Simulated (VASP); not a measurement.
## BP: geometry relaxation

System: BP (Fm-3m, 2 atoms in the cell).
Method: DFT, plane waves, PAW, settings varied from a PBEsol run (VASP 6.6.1).

The structure was built on a prototype by a generator. The geometry comes from this level: PBE.

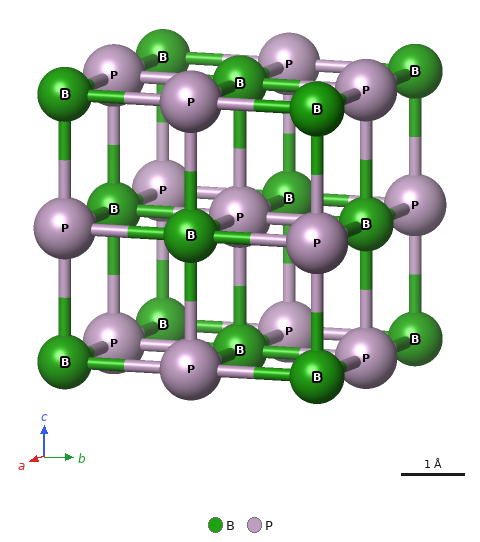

Fig. 1: The input geometry (ball-and-stick view of the cell 4 times as large as that of the calculation, set on its symmetry axes, seen slightly off an axis). Near neighbours in the crystal (not all of them lie inside the picture): B has 6 P at 2.16 Å; P has 6 B at 2.16 Å.

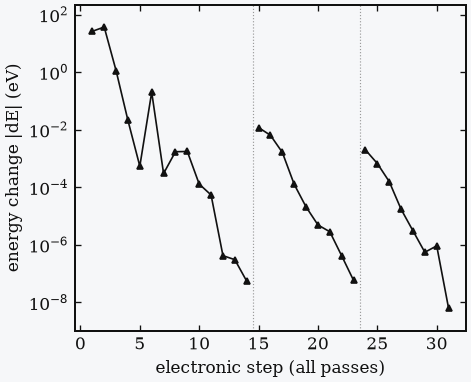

Fig. 2: Convergence of the self-consistent field: energy change |dE| against the electronic step. Each stretch between dotted lines is the SCF of one geometry step of a relaxation. The 3 ionic steps take 8 to 14 electronic steps each. The density is held fixed in the first few steps, and dE rises again when its update begins.

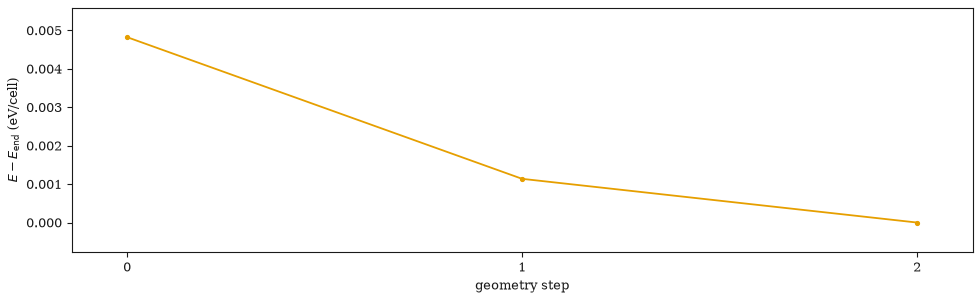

Fig. 3: Progress of the relaxation, step by step (steps are counted from 0).

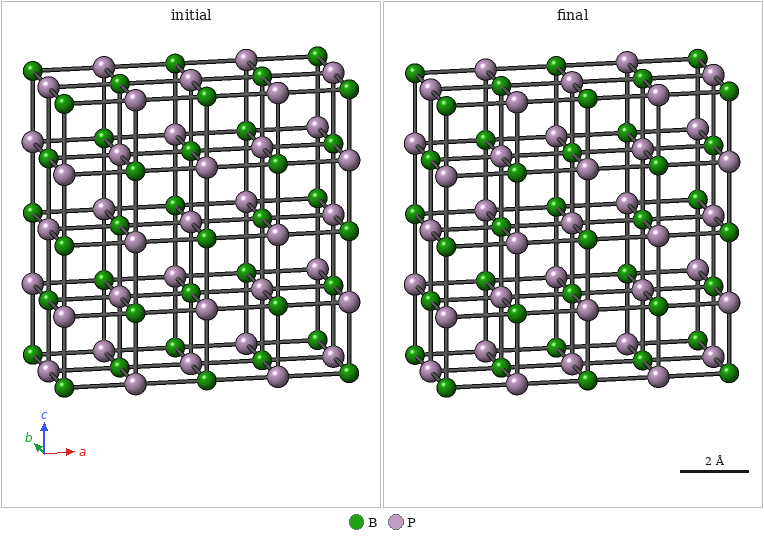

Fig. 4: Before (left) and after (right) the relaxation, at one scale (ball-and-stick view of the cell 4 times as large as that of the calculation, set on its symmetry axes, repeated 2 × 1 × 2, seen slightly off an axis). The atoms keep their places relative to the cell (all moves are under 0.005 Å). Cell: a = b = c 4.313 → 4.282 Å (−0.7 %). Volume −2.1 %. Distances before and after: B1–P2 2.156 → 2.141 Å. The space group stays Fm-3m (No. 225). After 2 geometry steps the energy has fallen by 4.8 meV per cell of the calculation. All forces vanish by symmetry, so only the cell relaxes. (Atoms are counted from 1 in the order of the input.)

The input and output of the run follow.

INCAR
```
ENCUT = 600.000000
SIGMA = 0.020000
EDIFF = 1.00e-07
EDIFFG = -5.00e-03
GGA = PS
PREC = Accurate
IBRION = 2
ISIF = 3
ISMEAR = -1
NELM = 120
NSW = 40
LASPH = .TRUE.
LCHARG = .FALSE.
LWAVE = .FALSE.
LREAL = .FALSE.
NBANDS = 5
ALGO = Fast
```

KPOINTS
```
KPOINTS created by Atomic Simulation Environment
0
Gamma
10 10 10
0 0 0
```

POSCAR
```
B  P
 1.0000000000000000
     0.0000000000000000    2.1562587605723387    2.1562587605723387
     2.1562587605723387    0.0000000000000000    2.1562587605723387
     2.1562587605723387    2.1562587605723387    0.0000000000000000
 B   P
   1   1
Cartesian
  0.0000000000000000 -0.0000000000000000 -0.0000000000000000
  2.1562587605723387  2.1562587605723387  2.1562587605723387
```

Launch command:
```bash
mpirun -np 1 vasp_std
```

OSZICAR
```
N       E                     dE             d eps       ncg     rms          rms(c)
DAV:   1     0.262160634687E+02    0.26216E+02   -0.43611E+03   475   0.165E+03
DAV:   2    -0.107475338009E+02   -0.36964E+02   -0.34695E+02   695   0.195E+02
DAV:   3    -0.118814253285E+02   -0.11339E+01   -0.89207E+00   585   0.371E+01
DAV:   4    -0.119024477108E+02   -0.21022E-01   -0.20891E-01   620   0.401E+00
DAV:   5    -0.119029880238E+02   -0.54031E-03   -0.54019E-03   625   0.406E-01    0.614E+00
RMM:   6    -0.117014579434E+02    0.20153E+00   -0.50317E-01   475   0.625E+00    0.346E+00
RMM:   7    -0.117017590743E+02   -0.30113E-03   -0.25250E-01   475   0.431E+00    0.107E+00
RMM:   8    -0.117000405654E+02    0.17185E-02   -0.39861E-02   471   0.217E+00    0.305E-01
RMM:   9    -0.116982865567E+02    0.17540E-02   -0.50939E-03   478   0.843E-01    0.550E-02
RMM:  10    -0.116984158174E+02   -0.12926E-03   -0.17422E-03   482   0.351E-01    0.620E-02
RMM:  11    -0.116983617798E+02    0.54038E-04   -0.39114E-04   477   0.224E-01    0.676E-03
RMM:  12    -0.116983613590E+02    0.42081E-06   -0.31024E-05   481   0.618E-02    0.155E-03
RMM:  13    -0.116983616643E+02   -0.30536E-06   -0.52332E-06   465   0.183E-02    0.150E-03
RMM:  14    -0.116983617192E+02   -0.54862E-07   -0.70640E-07   353   0.705E-03
   1 F= -.11698362E+02 E0= -.11697240E+02  d E =-.116984E+02
       N       E                     dE             d eps       ncg     rms          rms(c)
DAV:   1    -0.117102354666E+02   -0.11874E-01   -0.29466E-01   485   0.684E+00    0.646E-01
RMM:   2    -0.117038258022E+02    0.64097E-02   -0.93405E-03   470   0.135E+00    0.331E-01
RMM:   3    -0.117021936384E+02    0.16322E-02   -0.72398E-03   473   0.837E-01    0.735E-02
RMM:   4    -0.117020671343E+02    0.12650E-03   -0.54581E-04   474   0.334E-01    0.359E-02
RMM:   5    -0.117020463723E+02    0.20762E-04   -0.12283E-04   484   0.116E-01    0.375E-02
RMM:   6    -0.117020512806E+02   -0.49084E-05   -0.31435E-05   495   0.573E-02    0.182E-02
RMM:   7    -0.117020484347E+02    0.28460E-05   -0.28286E-05   481   0.550E-02    0.697E-03
RMM:   8    -0.117020480207E+02    0.41393E-06   -0.21099E-06   468   0.217E-02    0.319E-03
RMM:   9    -0.117020479626E+02    0.58148E-07   -0.22737E-07   310   0.550E-03
   2 F= -.11702048E+02 E0= -.11701468E+02  d E =-.368624E-02
       N       E                     dE             d eps       ncg     rms          rms(c)
DAV:   1    -0.117040339803E+02   -0.19860E-02   -0.30136E-02   530   0.216E+00    0.208E-01
RMM:   2    -0.117033643807E+02    0.66960E-03   -0.99795E-04   471   0.426E-01    0.107E-01
RMM:   3    -0.117032064885E+02    0.15789E-03   -0.77344E-04   474   0.265E-01    0.242E-02
RMM:   4    -0.117031892383E+02    0.17250E-04   -0.66942E-05   473   0.110E-01    0.111E-02
RMM:   5    -0.117031861635E+02    0.30747E-05   -0.15971E-05   484   0.402E-02    0.117E-02
RMM:   6    -0.117031867164E+02   -0.55291E-06   -0.41390E-06   494   0.200E-02    0.679E-03
RMM:   7    -0.117031857954E+02    0.92107E-06   -0.50473E-06   490   0.227E-02    0.330E-03
RMM:   8    -0.117031857891E+02    0.62304E-08   -0.33929E-07   338   0.937E-03
   3 F= -.11703186E+02 E0= -.11702500E+02  d E =-.482407E-02
```

Parts of OUTCAR
```
k-points           NKPTS =     47   k-points in BZ     NKDIM =     47   number of bands    NBANDS=      5

   NELECT =       8.0000    total number of electrons

   dimension x,y,z NGX =    24 NGY =   24 NGZ =   24
   dimension x,y,z NGXF=    48 NGYF=   48 NGZF=   48

  energy-cutoff  :      600.00
  volume of cell :       19.62
      direct lattice vectors                 reciprocal lattice vectors
    -0.000000000  2.140764772  2.140764772    -0.233561392  0.233561392  0.233561392
     2.140764772  0.000000000  2.140764772     0.233561392 -0.233561392  0.233561392
     2.140764772  2.140764772  0.000000000     0.233561392  0.233561392 -0.233561392

 k-points in reciprocal lattice and weights: KPOINTS created by Atomic Simulation Env
   0.00000000  0.00000000  0.00000000       0.001
   0.10000000  0.00000000  0.00000000       0.008
   0.20000000  0.00000000  0.00000000       0.008
   0.30000000  0.00000000  0.00000000       0.008
   0.40000000  0.00000000  0.00000000       0.008
   0.50000000  0.00000000  0.00000000       0.004
   0.10000000  0.10000000  0.00000000       0.006
   0.20000000  0.10000000  0.00000000       0.024
   0.30000000  0.10000000  0.00000000       0.024
   0.40000000  0.10000000  0.00000000       0.024
   0.50000000  0.10000000  0.00000000       0.024
  -0.40000000  0.10000000  0.00000000       0.024
  -0.30000000  0.10000000  0.00000000       0.024
  -0.20000000  0.10000000  0.00000000       0.024
  -0.10000000  0.10000000  0.00000000       0.012
   0.20000000  0.20000000  0.00000000       0.006
   0.30000000  0.20000000  0.00000000       0.024
   0.40000000  0.20000000  0.00000000       0.024
   0.50000000  0.20000000  0.00000000       0.024
  -0.40000000  0.20000000  0.00000000       0.024
  -0.30000000  0.20000000  0.00000000       0.024
  -0.20000000  0.20000000  0.00000000       0.012
   0.30000000  0.30000000  0.00000000       0.006
   0.40000000  0.30000000  0.00000000       0.024
   0.50000000  0.30000000  0.00000000       0.024
  -0.40000000  0.30000000  0.00000000       0.024
  -0.30000000  0.30000000  0.00000000       0.012
   0.40000000  0.40000000  0.00000000       0.006
   0.50000000  0.40000000  0.00000000       0.024
  -0.40000000  0.40000000  0.00000000       0.012
   0.50000000  0.50000000  0.00000000       0.003
   0.30000000  0.20000000  0.10000000       0.024
   0.40000000  0.20000000  0.10000000       0.048
   0.50000000  0.20000000  0.10000000       0.048
  -0.40000000  0.20000000  0.10000000       0.024
   0.40000000  0.30000000  0.10000000       0.024
   0.50000000  0.30000000  0.10000000       0.048
  -0.40000000  0.30000000  0.10000000       0.048
  -0.30000000  0.30000000  0.10000000       0.048
  -0.20000000  0.30000000  0.10000000       0.024
   0.50000000  0.40000000  0.10000000       0.024
  -0.40000000  0.40000000  0.10000000       0.048
  -0.30000000  0.40000000  0.10000000       0.024
  -0.40000000  0.50000000  0.10000000       0.012
  -0.40000000  0.40000000  0.20000000       0.024
  -0.30000000  0.40000000  0.20000000       0.024
  -0.30000000  0.50000000  0.20000000       0.012

 E-fermi :   9.9807

 k-point     1 :       0.0000    0.0000    0.0000
  band No.  band energies     occupation
      1      -7.1770      2.00000
      2      10.0718      0.02078
      3      10.0718      0.02078
      4      10.0718      0.02078
      5      17.0648      0.00000

 k-point     2 :       0.1000    0.0000    0.0000
  band No.  band energies     occupation
      1      -6.9598      2.00000
      2       8.7629      2.00000
      3      10.0017      0.51826
      4      10.0017      0.51826
      5      17.0286      0.00000

 k-point     3 :       0.2000    0.0000    0.0000
  band No.  band energies     occupation
      1      -6.3117      2.00000
      2       6.1309      2.00000
      3       9.8934      1.97484
      4       9.8934      1.97484
      5      15.2618      0.00000

 k-point     4 :       0.3000    0.0000    0.0000
  band No.  band energies     occupation
      1      -5.2460      2.00000
      2       3.3380      2.00000
      3       9.9278      1.86729
      4       9.9278      1.86729
      5      13.4546      0.00000

 k-point     5 :       0.4000    0.0000    0.0000
  band No.  band energies     occupation
      1      -3.8142      2.00000
      2       0.7953      2.00000
      3      10.2239      0.00001
      4      10.2239      0.00001
      5      12.0392      0.00000

 [... the levels of 41 k-points are left out ...]

 k-point    47 :      -0.3000    0.5000    0.2000
  band No.  band energies     occupation
      1       0.0058      2.00000
      2       1.8586      2.00000
      3       2.7400      2.00000
      4       3.1815      2.00000
      5      12.4695      0.00000

  Total        0.0013552      0.0013552      0.0013552     -0.0000000     -0.0000000      0.0000000
  in kB        0.1106577      0.1106577      0.1106577     -0.0000000     -0.0000000      0.0000000
  external PRESSURE =       0.1106577 kB  Pullay stress =       0.0000000 kB

 POSITION                                       TOTAL-FORCE (eV/Angst)
 -----------------------------------------------------------------------------------
      0.00000      0.00000      0.00000         0.000000     -0.000000     -0.000000
      2.14076      2.14076      2.14076        -0.000000      0.000000      0.000000
 -----------------------------------------------------------------------------------
    total drift:                                0.000000     -0.000000     -0.000000

  FREE ENERGIE OF THE ION-ELECTRON SYSTEM (eV)
  ---------------------------------------------------
  free  energy   TOTEN  =       -11.7031857891 eV

  energy  without entropy=      -11.7018145903  energy(sigma->0) =      -11.70250019
```

CONTCAR
```
B  P
   1.00000000000000
    -0.0000000000000000    2.1407647715524152    2.1407647715524152
     2.1407647715524152    0.0000000000000000    2.1407647715524152
     2.1407647715524152    2.1407647715524152    0.0000000000000000
  B               P
     1     1
Direct
     0.0000000000000000    0.0000000000000000    0.0000000000000000
     0.5000000000000000    0.5000000000000000    0.5000000000000000

  0.00000000E+00  0.00000000E+00  0.00000000E+00
  0.00000000E+00  0.00000000E+00  0.00000000E+00
```

Trajectory as extended XYZ (Å, eV, eV/Å), 3 frames, from step=None to step=None
```
2
Lattice="0.0000 2.1563 2.1563 2.1563 0.0000 2.1563 2.1563 2.1563 0.0000" Properties=species:S:1:pos:R:3:forces:R:3 step=None energy=-11.69836
B     0.0000    0.0000    0.0000    0.0000   0.0000   0.0000
P     2.1563    2.1563    2.1563    0.0000   0.0000   0.0000
2
Lattice="-0.0000 2.1335 2.1335 2.1335 0.0000 2.1335 2.1335 2.1335 0.0000" Properties=species:S:1:pos:R:3:forces:R:3 step=None energy=-11.70205
B     4.2669    4.2669    4.2669    0.0000   0.0000   0.0000
P     2.1335    2.1335    2.1335    0.0000   0.0000   0.0000
2
Lattice="-0.0000 2.1408 2.1408 2.1408 0.0000 2.1408 2.1408 2.1408 0.0000" Properties=species:S:1:pos:R:3:forces:R:3 step=None energy=-11.70319
B     0.0000    0.0000    0.0000    0.0000   0.0000   0.0000
P     2.1408    2.1408    2.1408    0.0000   0.0000   0.0000
```

Key numbers

| quantity | value |
| --- | --- |
| outcome | converged |
| space group (tolerance 0.01 Å) | Fm-3m (225) |
| electrons treated | 8 |
| free energy | −11.7032 eV |
| Fermi energy | 9.981 eV |
| pressure | 0.01 GPa |
| final volume | 19.62 Å³ |
| largest force (length of the vector) at the end | under 0.001 eV/Å |
| final cell | a = 3.027 Å, b = 3.027 Å, c = 3.027 Å, α = 60.00°, β = 60.00°, γ = 60.00° |
| hardware | 1 CPU thread, shared host |
| wall time | 9.6 s |
| peak memory | 0.13 GiB |

Settings noted for this run: NBANDS changed; ALGO = Fast.

Hardware: one MPI rank of Intel Xeon Platinum 8488C. The machine was shared with other jobs.
